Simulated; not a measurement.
```xyz
2
Lattice="3.6086 0.0000 0.0000 0.0000 3.6086 0.0000 0.0000 0.0000 3.6086" Properties=species:S:1:pos:R:3 pbc="T T T"
Gd    0.0000    0.0000    0.0000
Ag    1.8043    1.8043    1.8043
```

Space group Pm-3m; a generated structure, not necessarily the stable one; built by placing these elements on a known structure type; spin-polarised.

Level of theory: DFT PBEsol, scalar-relativistic, plane waves, PAW.

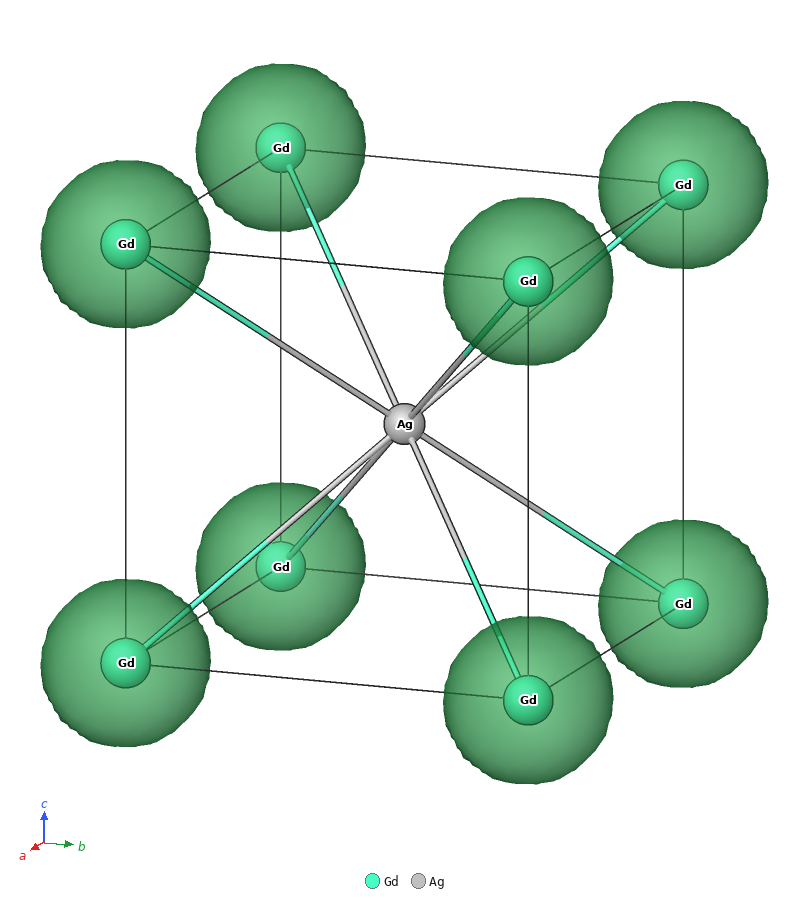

GdAg. Isosurface of the magnetisation density (up minus down) at +1 e/Å³ (green), seen slightly off an axis. Sticks mark near contacts.

Q: Where is the spin, and how is it ordered?

A: The largest spin moments sit on Gd: +7.0 μB in one cell of 2 atoms: parallel main moments, as the calculation's own cell holds one site of this kind. The cell of the calculation (2 atoms) carries 7.2 μB of net spin moment.

Cost: the PBEsol cell relaxation behind this (2 atoms in its input) took 6.3 s (wall time) on 8 threads of Arm Neoverse V1, with a peak memory of 0.45 GiB. The host was shared, and the program was a development build.
